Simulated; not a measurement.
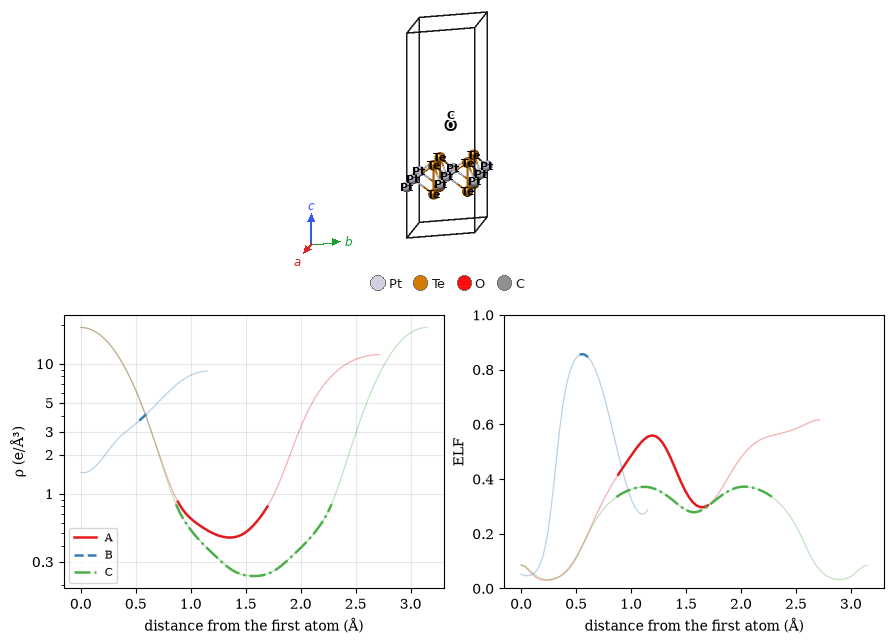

The picture shows: Te$_{8}$Pt$_{4}$CO (slab). Valence pseudo-density and ELF along straight lines between neighbouring atoms. Thin, pale parts lie inside the atomic spheres. The structure is drawn too.

Not relaxed (largest force component 1.6 eV/Å); PAW files of the earlier set (soft_1).

All numbers below come from DFT PBE+D3(BJ), scalar-relativistic, plane waves, PAW.

In a PAW calculation such maps are meaningful between the atoms, not at the nuclei.

Which curve belongs to which contact (C–O, Te–Pt and Te–Te)? The first atom named is at distance zero.

Curve A: Te–Pt (2.71 Å): the density is about 0.46 e/Å³ at the midpoint; the ELF is about 0.50 at the midpoint and 0.30 at its lowest between the atoms; no shared electron pair shows on this line. Curve B: C–O (1.15 Å): ρ at the midpoint is about 4 e/Å³; the ELF peaks at about 0.85 between the atoms. Curve C: Te–Te (3.15 Å): ρ at the midpoint is about 0.23 e/Å³; the ELF is about 0.30 at the midpoint; no shared electron pair shows on this line.

Run time: a run of the PBE+D3(BJ) single point behind this (14 atoms in its input) took 4.1 min on 2 threads of Arm Neoverse V1, with a peak memory of 2.9 GiB. Launch command: `dft run input.yaml --threads 2 --pin off --max-ram 6144MiB --backend cpu --events-out ev --progress --plain --runs-dir out`. The host was shared, and the program was a development build.
